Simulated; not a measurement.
**TiAl₃: geometry relaxation (part 1 of 2)**

The run: geometry relaxation of TiAl₃ (disordered cell, 16 atoms in the cell). Method and program: DFT r2SCAN, scalar-relativistic, plane waves, PAW, no spin polarisation.

It belongs to a series of runs on one base structure; here: atoms packed at random at 1.00 times the crystal's volume, relaxed further on a centred mesh. Figures and captions count atoms from 1; the log counts them from 0 in places.

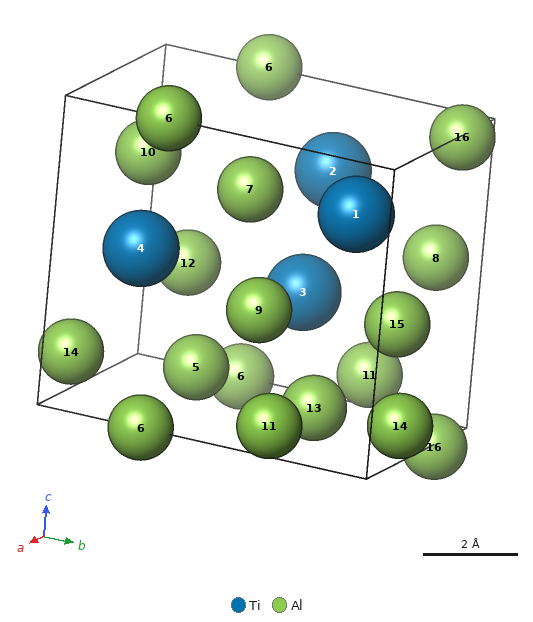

Fig. 1: The starting structure (spheres-only view of the cell of the calculation, seen slightly off an axis; atoms are numbered from 1 in the order of the input). An atom can appear more than once, as a periodic image.

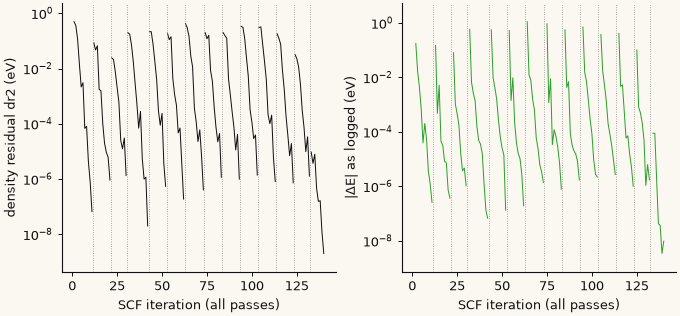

Fig. 2: Convergence of the self-consistent field: density residual dr2 and size of the energy change against the SCF iteration. The dotted lines part the SCF passes of the relaxation: geometry steps, rejected trials and re-solves on a re-selected basis. The 14 passes take 8 to 12 iterations each, 140 in all.

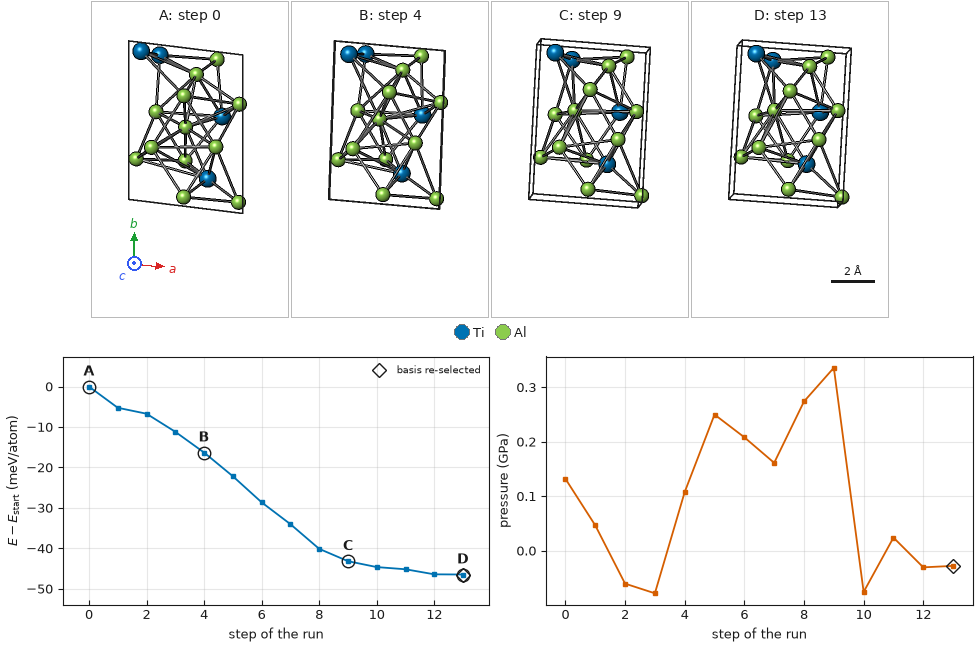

Fig. 3: Frames of the relaxation (ball-and-stick view of the cell of the calculation (origin shifted), along the c axis) above the curves, on which the letters mark them (the first geometry is step 0 here and step 1 in the log).

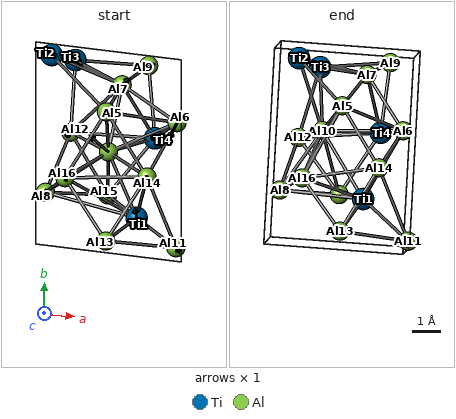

Fig. 4: Before (left) and after (right) the relaxation, at one scale (ball-and-stick view of the cell of the calculation (origin shifted), along the c axis). The black arrows give the displacements (without the part carried along by the change of the cell), at true length. Al10 moves most relative to the cell: 1.06 Å. Largest moves by element: Al 1.06 Å, Ti 0.50 Å. Cell: a 5.545 → 5.270 Å (−5.0 %), b 7.494 → 7.258 Å (−3.2 %), c 6.659 → 7.072 Å (+6.2 %), α 97.3° → 93.4°, β 103.6° → 101.4°, γ 95.1° → 89.8°. Volume −0.1 %. Among the contacts that change: Ti3–Al6 2.991 → 4.487 Å, Ti3–Al10 4.490 → 3.058 Å, Ti2–Al10 4.128 → 2.897 Å, Al7–Al12 3.072 → 4.258 Å. New near contacts form: Ti1–Al6 (3.87 → 2.91 Å), Ti2–Al10 (4.13 → 2.90 Å), Ti3–Al10 (4.49 → 3.06 Å). Near contacts open: Al10–Al14 (2.81 → 3.90 Å), Ti3–Al6 (2.99 → 4.49 Å). Over 12 geometry steps the energy falls by 46.4 meV per atom. The largest force component goes from 0.21 to 0.034 eV/Å. Pressure: 0.13 GPa at the start and −0.03 GPa at the end. A last SCF at the same geometry on a re-selected plane-wave basis shifts the energy by next to nothing (0.0 meV per atom). (Atoms are counted from 1 in the order of the input.)

These pictures come from the run below.

### Input file
```yaml
crystal:
  lattice:
    - [5.4824322446, -0.3602688943, -0.7471343952]
    - [-0.2372952621, 7.4772883328, -0.4487538791]
    - [-0.709700713, -0.4753166257, 6.6038138527]
  atoms:
    - { symbol: Ti, position: [0.6930740525, 0.8105925301, 0.7600443366] }
    - { symbol: Ti, position: [0.1095029228, 0.5638245093, 0.7456965306] }
    - { symbol: Ti, position: [0.2724943713, 0.5533398472, 0.3760370057] }
    - { symbol: Ti, position: [0.8191520895, 0.2149820587, 0.5269569536] }
    - { symbol: Al, position: [0.4849890466, 0.3160023956, 0.1119648424] }
    - { symbol: Al, position: [0.9710419635, 0.3057775766, 0.9948396565] }
    - { symbol: Al, position: [0.5937692148, 0.4597878482, 0.7396422506] }
    - { symbol: Al, position: [0.0671429919, 0.8810181907, 0.5334158258] }
    - { symbol: Al, position: [0.7760722862, 0.5708807941, 0.4063111454] }
    - { symbol: Al, position: [0.4994008503, 0.1192159223, 0.7634321532] }
    - { symbol: Al, position: [0.9629906733, 0.6861345335, 0.0900237024] }
    - { symbol: Al, position: [0.2401662015, 0.1937009449, 0.3806341569] }
    - { symbol: Al, position: [0.4816928729, 0.6767769467, 0.0666790196] }
    - { symbol: Al, position: [0.7639436045, 0.0186061572, 0.1372432105] }
    - { symbol: Al, position: [0.4943959322, 0.906028868, 0.3942574944] }
    - { symbol: Al, position: [0.1999345736, 0.9652295549, 0.9641418672] }
  symmetry: { detect: false }
basis:
  ecutwfc: 500
kpoints:
  mp_grid: { grid: [4, 3, 3] }
hamiltonian:
  xc: r2scan
scf:
  occupations: { method: gaussian, width: 0.1 }
  lower_state_search: "off"
output:
  forces: true
  stress: true
  eigenvalues: true
relax:
  adjacent_minimum: "off"
  f_tol: 0.04
  max_steps: 25
  cell: { stress_tol: 0.3 }
```

Launched with:
```bash
dft run input.yaml --threads 2 --pin off --max-ram 5120MiB --backend cpu --events-out ev --progress --plain --runs-dir out
```

### Output
```
Engine: dft, x86_64-unknown-linux-gnu
Pseudopotentials: kind: paw
Pseudopotential: Ti, paw, valence charge 12, recommended cutoff 500 eV (meta_gga), Ti.paw
Pseudopotential: Al, paw, valence charge 3, recommended cutoff 500 eV (meta_gga), Al.paw
Functional definition: r2SCAN
  parameter k0 = 0.174
  parameter k1 = 0.065
  parameter a1 = 4.9479
  exchange = r2scan_x(k0 = k0, k1 = k1, a1 = a1)
  correlation = r2scan_c
Crystal: 16 atoms, lattice volume = 264.817 Å³
Basis set: ecut = 500 eV, 6717 PW (Γ), exchange–correlation on 180×240×200 points (64 copies of the dense FFT grid, shifted against one another)
Bands: 58, of which v1, the nominal top of the filled ones, is band 42 counted from 1 (41 counted from 0)
Symmetry: 1 space group operations
k-points: 19 of 36 (time reversal used)
Non-local potential: Ti, projectors of the file, l = 0: 3, l = 1: 2, l = 2: 3, l = 3: 1
Non-local potential: Al, projectors of the file, l = 0: 2, l = 1: 2, l = 2: 1
PAW form: soft (Blöchl's): semilocal exchange-correlation on the pseudo side does not see the compensation charge
PAW frozen core: Ti, regenerated for the run's functional (the file was generated under x = pbe(κ = 0.804, μ = 0.2195149727645171), c = pbe(β = 0.06672455060314922))
PAW frozen core: Al, regenerated for the run's functional (the file was generated under x = pbe(κ = 0.804, μ = 0.2195149727645171), c = pbe(β = 0.06672455060314922))
PAW one-centre angular grid: Ti, 590 points (default); XC on 160 Gauss nodes
PAW one-centre angular grid: Al, 302 points (default); XC on 160 Gauss nodes
Initial density: superposition of atomic densities (neutral atoms: chi_scale 0, normalization atom), corrected by the library's trained network
Initial wavefunctions: pseudopotential atomic-orbital guess
Functional: x = r2scan, c = r2scan; τ floored in thin density (d = 2e-4 eV/Å³)
SCF iter   1: F=-16504.393784 eV  HF=-16504.620726 eV  |F-HF|=2.27e-1  |Δ(HF+E_count)|=         —  Δρ=1.16e-2  dr2=4.96e-1  dr2_τ=1.10e-1  ethr=1.77e-3  ⟨swp⟩=7.1  Hψ=5354  notcnv=0
preconditioner: auto → Kerker (q_TF=auto, 2.253 Å⁻¹)  [metal: Δε(μ)=0.037 eV  Ē_g=5.446 eV  σ=0.100 eV  W_gap=0.20  n_scr=50 (ndim 8)  ℏωp=16.5 eV  f_vac=0.000  D(μ)=6.56/eV (n_scr^D=40)]
SCF iter   2: F=-16504.480832 eV  HF=-16504.797045 eV  |F-HF|=3.16e-1  |Δ(HF+E_count)|=   1.76e-1  Δρ=8.40e-3  dr2=3.61e-1  dr2_τ=2.18e-2  ethr=5.91e-4  ⟨swp⟩=3.0  Hψ=2339  notcnv=0  defer=156
SCF iter   3: F=-16504.686051 eV  HF=-16504.780065 eV  |F-HF|=9.40e-2  |Δ(HF+E_count)|=   1.70e-2  Δρ=4.56e-3  dr2=1.17e-1  dr2_τ=3.55e-3  ethr=4.29e-4  ⟨swp⟩=2.1  Hψ=1350  notcnv=0  defer=156
SCF iter   4: F=-16504.769810 eV  HF=-16504.775566 eV  |F-HF|=5.76e-3  |Δ(HF+E_count)|=   4.50e-3  Δρ=2.22e-3  dr2=1.47e-2  dr2_τ=6.47e-4  ethr=1.39e-4  ⟨swp⟩=2.0  Hψ=1241  notcnv=0  defer=156
SCF iter   5: F=-16504.773630 eV  HF=-16504.774856 eV  |F-HF|=1.23e-3  |Δ(HF+E_count)|=   7.10e-4  Δρ=7.56e-4  dr2=2.16e-3  dr2_τ=5.31e-5  ethr=1.75e-5  ⟨swp⟩=2.5  Hψ=1522  notcnv=0  defer=156
SCF iter   6: F=-16504.772082 eV  HF=-16504.774895 eV  |F-HF|=2.81e-3  |Δ(HF+E_count)|=   3.94e-5  Δρ=7.34e-4  dr2=3.05e-3  dr2_τ=1.11e-4  ethr=2.58e-6  ⟨swp⟩=2.4  Hψ=1529  notcnv=0  defer=156
SCF iter   7: F=-16504.774656 eV  HF=-16504.774691 eV  |F-HF|=3.56e-5  |Δ(HF+E_count)|=   2.04e-4  Δρ=1.35e-4  dr2=6.80e-5  dr2_τ=3.16e-6  ethr=2.58e-6  ⟨swp⟩=2.0  Hψ=1184  notcnv=0  defer=156
SCF iter   8: F=-16504.774672 eV  HF=-16504.774744 eV  |F-HF|=7.22e-5  |Δ(HF+E_count)|=   5.26e-5  Δρ=1.16e-4  dr2=8.15e-5  dr2_τ=2.70e-6  ethr=8.10e-8  ⟨swp⟩=2.9  Hψ=1894  notcnv=0  defer=156
SCF iter   9: F=-16504.774740 eV  HF=-16504.774741 eV  |F-HF|=8.84e-7  |Δ(HF+E_count)|=   3.52e-6  Δρ=3.43e-5  dr2=4.41e-6  dr2_τ=9.77e-8  ethr=8.10e-8  ⟨swp⟩=2.0  Hψ=1094  notcnv=0  defer=156
SCF iter  10: F=-16504.774741 eV  HF=-16504.774742 eV  |F-HF|=2.61e-7  |Δ(HF+E_count)|=   1.23e-6  Δρ=1.21e-5  dr2=7.91e-7  dr2_τ=1.27e-8  ethr=5.25e-9  ⟨swp⟩=2.0  Hψ=1294  notcnv=0  defer=156
SCF iter  11: F=-16504.774742 eV  HF=-16504.774742 eV  |F-HF|=9.79e-10  |Δ(HF+E_count)|=   2.61e-7  Δρ=3.38e-6  dr2=6.66e-8  dr2_τ=7.06e-10  ethr=1.19e-10  ⟨swp⟩=10.7  Hψ=5396  notcnv=0
SCF 1 converged in 11 iterations: F = -16504.774742 eV  dr2 = 6.66e-8
  greatest PAW one-centre occupation: 1.001 electrons in one spin orbital (limit 2), on the Ti atom at site 0 (counted from 0), in its partial waves of l = 1
relax step   1: F+E_penalty+E_count = -16504.77474202 eV  Δ(F+E_penalty+E_count) = +0.000e0 eV  max|allowed force component| = 2.146e-1 eV/Å  Δτ_max = 0.0000 Å  P = +0.132 GPa  Ω = 264.817 Å³  (11 SCF iters, dr2 threshold 1.00e-7 eV, accepted)
Crystal: 16 atoms, lattice volume = 264.911 Å³
Basis set: ecut = 500 eV, 6729 PW (Γ), exchange–correlation on 180×240×200 points (64 copies of the dense FFT grid, shifted against one another)
Initial density: handed on by an earlier stage of this run
Initial wavefunctions: those handed on with the density
iter 1 solved again at ethr=1.03e-4 eV; its pass at ethr=3.10e-3 eV (dr2=8.62e-2 eV) is discarded
SCF iter   1: F=-16504.807267 eV  HF=-16504.716317 eV  |F-HF|=9.09e-2  |Δ(HF+E_count)|=         —  Δρ=4.34e-3  dr2=8.66e-2  dr2_τ=2.47e-1  ethr=1.03e-4  ⟨swp⟩=1.0  Hψ=6606  notcnv=0
preconditioner: auto → Kerker (q_TF=auto, 2.253 Å⁻¹)  [metal: Δε(μ)=0.017 eV  Ē_g=5.368 eV  σ=0.100 eV  W_gap=0.10  n_scr=54 (ndim 8)  ℏωp=16.5 eV  f_vac=0.000  D(μ)=7.77/eV (n_scr^D=54)]
SCF iter   2: F=-16504.827786 eV  HF=-16504.864342 eV  |F-HF|=3.66e-2  |Δ(HF+E_count)|=   1.48e-1  Δρ=2.93e-3  dr2=4.66e-2  dr2_τ=1.52e-3  ethr=1.03e-4  ⟨swp⟩=2.0  Hψ=2185  notcnv=0
SCF iter   3: F=-16504.803479 eV  HF=-16504.863860 eV  |F-HF|=6.04e-2  |Δ(HF+E_count)|=   4.82e-4  Δρ=3.23e-3  dr2=6.67e-2  dr2_τ=2.22e-3  ethr=5.55e-5  ⟨swp⟩=2.1  Hψ=1691  notcnv=0
SCF iter   4: F=-16504.857417 eV  HF=-16504.858628 eV  |F-HF|=1.21e-3  |Δ(HF+E_count)|=   5.23e-3  Δρ=5.87e-4  dr2=1.74e-3  dr2_τ=9.74e-5  ethr=5.55e-5  ⟨swp⟩=2.0  Hψ=1284  notcnv=0
SCF iter   5: F=-16504.857192 eV  HF=-16504.858582 eV  |F-HF|=1.39e-3  |Δ(HF+E_count)|=   4.58e-5  Δρ=5.20e-4  dr2=1.56e-3  dr2_τ=6.67e-5  ethr=2.07e-6  ⟨swp⟩=2.0  Hψ=1445  notcnv=0
SCF iter   6: F=-16504.858502 eV  HF=-16504.858551 eV  |F-HF|=4.82e-5  |Δ(HF+E_count)|=   3.19e-5  Δρ=1.77e-4  dr2=1.03e-4  dr2_τ=5.51e-6  ethr=1.85e-6  ⟨swp⟩=2.0  Hψ=1145  notcnv=0
SCF iter   7: F=-16504.858559 eV  HF=-16504.858559 eV  |F-HF|=2.72e-7  |Δ(HF+E_count)|=   8.44e-6  Δρ=8.24e-5  dr2=1.98e-5  dr2_τ=9.72e-7  ethr=1.22e-7  ⟨swp⟩=1.9  Hψ=1153  notcnv=0
SCF iter   8: F=-16504.858561 eV  HF=-16504.858566 eV  |F-HF|=5.60e-6  |Δ(HF+E_count)|=   7.15e-6  Δρ=4.21e-5  dr2=9.31e-6  dr2_τ=2.85e-7  ethr=2.36e-8  ⟨swp⟩=2.5  Hψ=1623  notcnv=0
SCF iter   9: F=-16504.858563 eV  HF=-16504.858567 eV  |F-HF|=4.11e-6  |Δ(HF+E_count)|=   7.27e-7  Δρ=3.40e-5  dr2=6.09e-6  dr2_τ=2.15e-7  ethr=1.11e-8  ⟨swp⟩=2.0  Hψ=1239  notcnv=0
SCF iter  10: F=-16504.858567 eV  HF=-16504.858567 eV  |F-HF|=3.21e-7  |Δ(HF+E_count)|=   3.66e-7  Δρ=1.40e-5  dr2=9.24e-7  dr2_τ=5.02e-9  ethr=1.90e-9  ⟨swp⟩=4.3  Hψ=3532  notcnv=0
SCF 2 converged in 10 iterations: F = -16504.858567 eV  dr2 = 9.24e-7
relax step   2: F+E_penalty+E_count = -16504.85856694 eV  Δ(F+E_penalty+E_count) = -8.382e-2 eV  max|allowed force component| = 1.774e-1 eV/Å  Δτ_max = 0.0651 Å  P = +0.047 GPa  Ω = 264.911 Å³  energy of the carried Pulay correction = -1.640e-5 eV  (10 SCF iters, dr2 threshold 1.60e-6 eV, accepted)
[... from here on the SCF iterations and repeated set-up lines of each step are left out, up to the last step ...]
SCF 3 converged in 9 iterations: F = -16504.882142 eV  dr2 = 1.35e-6
relax step   3: F+E_penalty+E_count = -16504.88214223 eV  Δ(F+E_penalty+E_count) = -2.358e-2 eV  max|allowed force component| = 1.170e-1 eV/Å  Δτ_max = 0.0432 Å  P = -0.060 GPa  Ω = 264.867 Å³  energy of the carried Pulay correction = -8.643e-6 eV  (9 SCF iters, dr2 threshold 1.60e-6 eV, accepted)
SCF 4 converged in 12 iterations: F = -16504.953601 eV  dr2 = 2.00e-8
relax step   4: F+E_penalty+E_count = -16504.95360140 eV  Δ(F+E_penalty+E_count) = -7.146e-2 eV  max|allowed force component| = 1.661e-1 eV/Å  Δτ_max = 0.2000 Å  P = -0.078 GPa  Ω = 263.882 Å³  energy of the carried Pulay correction = +1.635e-4 eV  (12 SCF iters, dr2 threshold 8.55e-7 eV, accepted)
SCF 5 converged in 10 iterations: F = -16505.035661 eV  dr2 = 5.43e-7
relax step   5: F+E_penalty+E_count = -16505.03566138 eV  Δ(F+E_penalty+E_count) = -8.206e-2 eV  max|allowed force component| = 2.288e-1 eV/Å  Δτ_max = 0.1821 Å  P = +0.108 GPa  Ω = 262.809 Å³  energy of the carried Pulay correction = +3.517e-4 eV  (10 SCF iters, dr2 threshold 1.60e-6 eV, accepted)
SCF 6 converged in 10 iterations: F = -16505.129477 eV  dr2 = 1.89e-7
relax step   6: F+E_penalty+E_count = -16505.12947737 eV  Δ(F+E_penalty+E_count) = -9.382e-2 eV  max|allowed force component| = 1.765e-1 eV/Å  Δτ_max = 0.1952 Å  P = +0.250 GPa  Ω = 262.086 Å³  energy of the carried Pulay correction = +4.791e-4 eV  (10 SCF iters, dr2 threshold 1.60e-6 eV, accepted)
SCF 7 converged in 11 iterations: F = -16505.232607 eV  dr2 = 4.06e-7
relax step   7: F+E_penalty+E_count = -16505.23260658 eV  Δ(F+E_penalty+E_count) = -1.031e-1 eV  max|allowed force component| = 1.629e-1 eV/Å  Δτ_max = 0.2000 Å  P = +0.208 GPa  Ω = 262.111 Å³  energy of the carried Pulay correction = +4.747e-4 eV  (11 SCF iters, dr2 threshold 1.60e-6 eV, accepted)
SCF 8 converged in 10 iterations: F = -16505.318925 eV  dr2 = 1.16e-6
relax step   8: F+E_penalty+E_count = -16505.31892492 eV  Δ(F+E_penalty+E_count) = -8.632e-2 eV  max|allowed force component| = 1.823e-1 eV/Å  Δτ_max = 0.1900 Å  P = +0.161 GPa  Ω = 262.502 Å³  energy of the carried Pulay correction = +4.058e-4 eV  (10 SCF iters, dr2 threshold 1.60e-6 eV, accepted)
SCF 9 converged in 10 iterations: F = -16505.416566 eV  dr2 = 9.94e-7
relax step   9: F+E_penalty+E_count = -16505.41656597 eV  Δ(F+E_penalty+E_count) = -9.764e-2 eV  max|allowed force component| = 1.615e-1 eV/Å  Δτ_max = 0.1934 Å  P = +0.274 GPa  Ω = 262.788 Å³  energy of the carried Pulay correction = +3.554e-4 eV  (10 SCF iters, dr2 threshold 1.60e-6 eV, accepted)
SCF 10 converged in 10 iterations: F = -16505.465404 eV  dr2 = 1.40e-6
relax step  10: F+E_penalty+E_count = -16505.46540437 eV  Δ(F+E_penalty+E_count) = -4.884e-2 eV  max|allowed force component| = 3.252e-1 eV/Å  Δτ_max = 0.1926 Å  P = +0.336 GPa  Ω = 263.595 Å³  energy of the carried Pulay correction = +2.138e-4 eV  (10 SCF iters, dr2 threshold 1.60e-6 eV, accepted)
SCF 11 converged in 10 iterations: F = -16505.488736 eV  dr2 = 8.15e-7
relax step  11: F+E_penalty+E_count = -16505.48873577 eV  Δ(F+E_penalty+E_count) = -2.333e-2 eV  max|allowed force component| = 1.355e-1 eV/Å  Δτ_max = 0.1445 Å  P = -0.076 GPa  Ω = 265.228 Å³  energy of the carried Pulay correction = -7.170e-5 eV  (10 SCF iters, dr2 threshold 1.60e-6 eV, accepted)
SCF 12 converged in 10 iterations: F = -16505.497393 eV  dr2 = 7.29e-7
relax step  12: F+E_penalty+E_count = -16505.49739278 eV  Δ(F+E_penalty+E_count) = -8.657e-3 eV  max|allowed force component| = 1.514e-1 eV/Å  Δτ_max = 0.1389 Å  P = +0.024 GPa  Ω = 264.375 Å³  energy of the carried Pulay correction = +7.724e-5 eV  (10 SCF iters, dr2 threshold 1.15e-6 eV, accepted)
SCF 13 converged in 9 iterations: F = -16505.517405 eV  dr2 = 1.28e-6
relax step  13: F+E_penalty+E_count = -16505.51740527 eV  Δ(F+E_penalty+E_count) = -2.001e-2 eV  max|allowed force component| = 3.414e-2 eV/Å  Δτ_max = 0.0541 Å  P = -0.030 GPa  Ω = 264.670 Å³  energy of the carried Pulay correction = +2.578e-5 eV  (9 SCF iters, dr2 threshold 1.43e-6 eV, accepted)
Basis set: ecut = 500 eV, 6721 PW (Γ), exchange–correlation on 160×216×216 points (64 copies of the dense FFT grid, shifted against one another)
Initial wavefunctions: pseudopotential atomic-orbital guess (no wavefunctions were taken with the density)
iter 1 solved again at ethr=1.57e-6 eV; its pass at ethr=3.10e-3 eV (dr2=1.32e-3 eV) is discarded
```

Run time: the r2SCAN cell relaxation behind this (16 atoms in its input) took 9.6 min on 2 threads of Intel Xeon at 2.7 GHz, with a peak memory of 1.1 GiB. The host was shared, and the program was a development build.
